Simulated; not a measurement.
# MoSe3: what the fields show

```
Mo Se
1.0
     7.01625    0.00000    0.00000
    -3.50812    6.07625    0.00000
     0.00000    0.00000    3.00635
Mo Se
1 3
Direct
  0.00000 0.00000 0.00000
  0.28543 0.00000 0.50000
  0.00000 0.28543 0.50000
  0.71457 0.71457 0.50000
```

Space group P-62m; a generated structure, not necessarily the stable one; changed on purpose from its base cell (volume × 1.10, shape and atoms relaxed); computed without spin polarisation.

Level of theory: DFT PBE, scalar-relativistic, plane waves, PAW.

The density is the valence pseudo-density of a PAW calculation; it isn't the true density close to the nuclei.

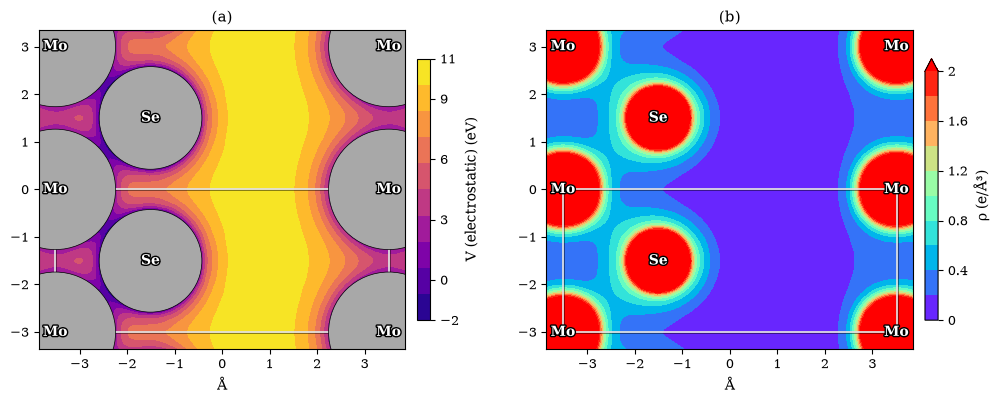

Figure 1. (a) electrostatic potential energy of an electron; (b) valence charge density (pseudo) on the (100) plane of the conventional cell. Grey discs cover the atomic cores in the potential map.

> What do the fields say about this system?

The plane passes through Mo and Se nuclei.
Mo–Se (2.50 Å): ρ at the midpoint is about 0.56 e/Å³.
Between the atoms the lowest density in this plane is 0.006 e/Å³.
Outside the cores the potential energy rises away from the atoms and is highest about 2.3 Å from the nearest atoms; its zero is arbitrary.

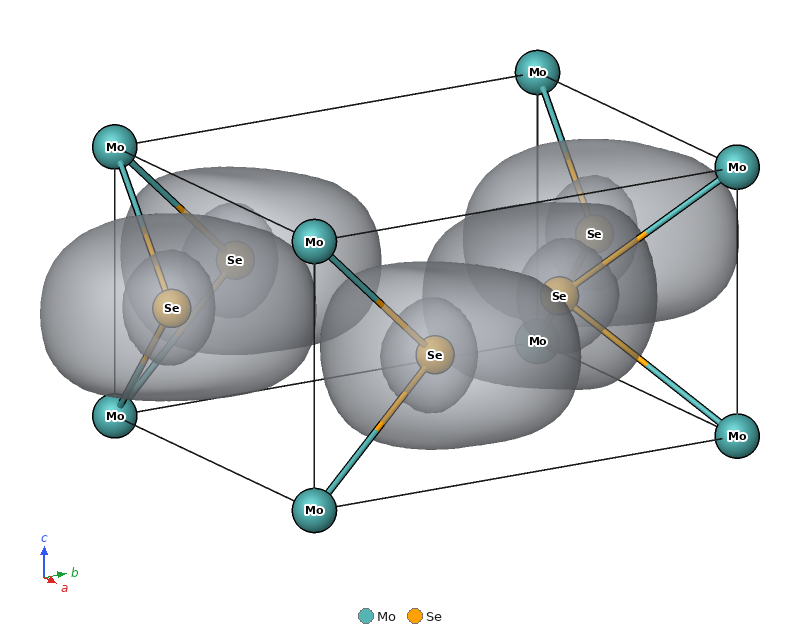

Figure 2. Isosurface of the ELF at 0.65 (grey), seen slightly off an axis. Only the valence region is drawn (cores and ρ < 0.01 e/Å³ removed). Sticks mark near contacts.

> Describe the localisation domains.

At this value the surface marks out three regions wrapped around Se (the valence shell of each), counted in one cell of 4 atoms. Regions shared between cells count once. Profiles from the grid: Mo–Se (2.50 Å): the ELF is about 0.50 at the midpoint.

> Metal or insulator at this level of theory?

It has no gap at the Fermi level in this calculation; for some compounds with open d or f shells that is a failure of the functional, or of the magnetic order tried, and not a property.

Time and hardware: the PBE fixed-volume relaxation behind this (4 atoms in its input) took 3.2 min (wall time) on one thread of Arm Neoverse V1, with a peak memory of 0.48 GiB. The command was `dft run input.yaml --threads 1 --pin off --max-ram 2560MiB --backend cpu --events-out ev --progress --plain --runs-dir out`. The host was shared, so the time is rough. The program was a development build.
